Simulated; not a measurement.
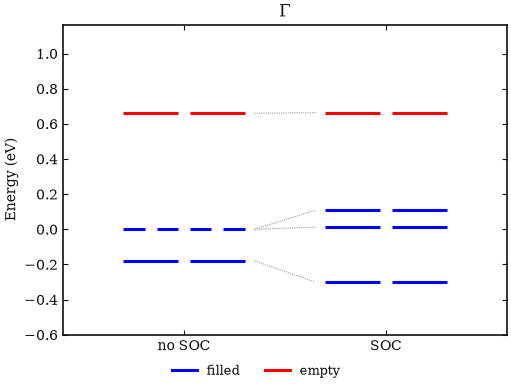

Levels at Γ, each bar one state with spin counted. Zero is the valence top without spin-orbit coupling, and the two sets are aligned on the mean of the six top valence states at Γ.

System: tetragonally strained zincblende GaAs, space group I-4m2, 2 atoms in the primitive cell, relaxed with r2SCAN, then under +3 % uniaxial z strain; a = 4.007 Å, c = 5.836 Å (tetragonal axes). Run without spin-orbit coupling: r2SCAN, built-in PAW set, 8×8×8 k mesh, 500 eV cutoff, fixed occupations. Run with it: r2SCAN, built-in PAW set, 8×8×8 k mesh, 500 eV cutoff, Fermi-Dirac smearing of 0.02 eV. Neither carries moments.

How does spin-orbit coupling change the valence top at Γ?

Without it a twofold level lies 0.180 eV above a single one. The coupling mixes them into three pairs, the lower two 0.096 and 0.408 eV under the top one.

What happens to the direct gaps?

The vertical gap goes from 0.66 to 0.56 eV at Γ.

And the smallest gap over all k points computed?

It narrows from 0.66 eV (valence top at Γ, conduction bottom at Γ) to 0.56 eV.

The PAW data sets were made with another functional. LDA, GGA and most meta-GGA functionals understate gaps.

Run times: of two timed runs behind this (inputs of 2 atoms), the shorter needed 4.5 s of wall time and the longer 11 s, on 2 threads of AMD EPYC 7R13 (Zen 3), plus one NVIDIA H100 GPU for one of the runs. Among them: r2SCAN single point, 4.5 s on 2 threads. The hosts were shared with other jobs. The program was a development build.
